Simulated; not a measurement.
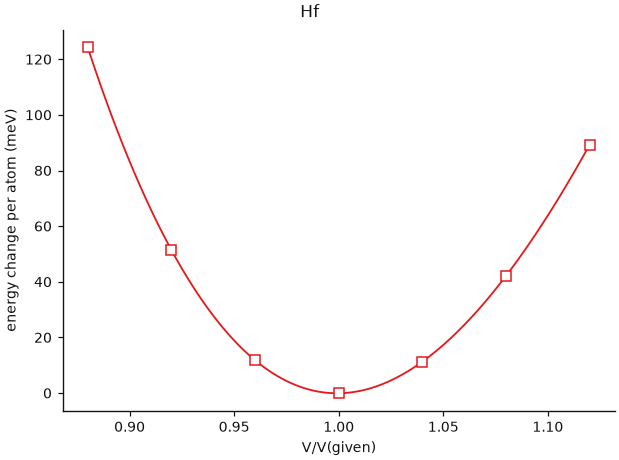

The figure shows the energy change per atom against V/V(given) for Hf, space group Fm-3m (No. 225).

Starting cell:
```
CELL_PARAMETERS angstrom
0.00000 2.20968 2.20968
2.20968 0.00000 2.20968
2.20968 2.20968 0.00000
ATOMIC_POSITIONS crystal
Hf 0.00000 0.00000 0.00000
```

Method: plane-wave DFT, scalar-relativistic PAW made under PBE with cores redone for the functional, no dispersion; the given relaxed cell is scaled uniformly, energy at zero smearing counts from the unscaled cell, pressure at the given Fermi-Dirac smearing is positive in compression. Level: PBEsol, no spin polarisation.

- wave cutoff: 420 eV
- smearing width: 0.1 eV
- k mesh: 14×14×14

V(given) is 21.58 Å³/atom.

This calculation gives: equilibrium volume 21.56 Å³/atom and bulk modulus 108 GPa.

Now the level changes from PBEsol to LDA, each curve being scaled from that level's own relaxed cell. Predict the effect.

The equilibrium volume falls from 21.56 to 20.73 Å³/atom (−3.8 %) and the bulk modulus rises from 108 to 116 GPa (+7.4 %).

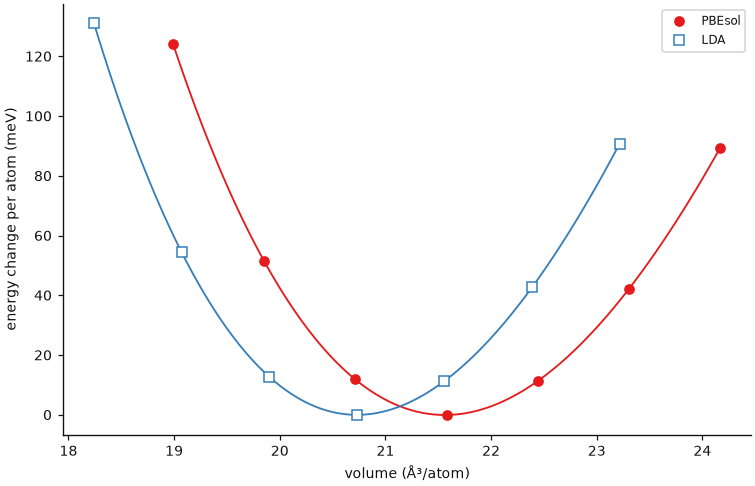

The two results together.

V0 and the bulk modulus come from third-order Birch–Murnaghan fits.

Timing: 14 timed runs behind this took 0.97 to 1.5 s of wall time each (median 1.3 s), on 2 threads of Arm Neoverse V2 (where recorded). Some hosts were shared, so the times are rough. The program was a development build.
